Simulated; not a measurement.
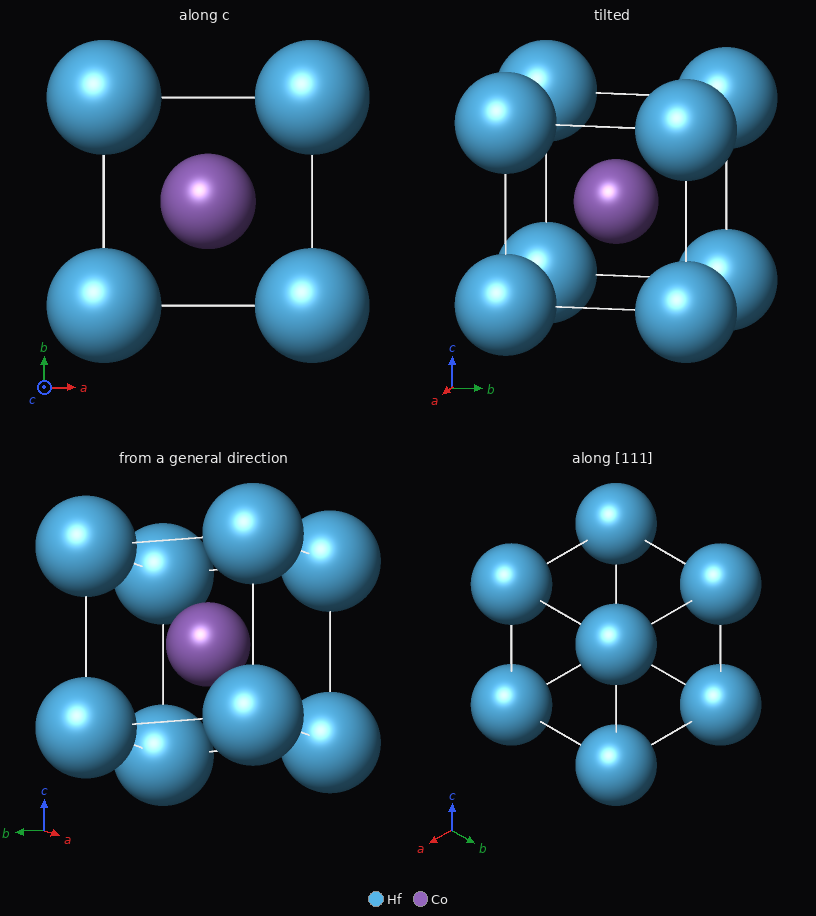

The image is a spheres-only drawing of a crystal, viewed along the c axis, slightly off an axis, from a general direction and along [111]. The conventional unit cell is outlined; an atom on or near a face, edge or corner is repeated at each equivalent position.

The box has a = 3.17 Å, b = 3.17 Å, c = 3.17 Å, α = 90.00°, β = 90.00°, γ = 90.00°.

### What ratio of elements does the structure have?

HfCo. The cell holds 1 Hf, 1 Co, counting shared atoms by their share.

### What space-group symmetry does the structure have?

Pm-3m (No. 221), with Hf on 1a and Co on 1b.

### Which known structure type is this?

Caesium chloride (CsCl, B2) type.

The structure comes from a structure type known for this compound. Earlier steps of the study may have refined or changed the cell and positions. The program was used for an electronic-structure calculation on it.

The r2SCAN single point behind this (4 atoms in its input) took 26 s of wall time on 2 threads of Arm Neoverse V2, with a peak memory of 0.81 GiB. The host was shared, and the program was a development build.
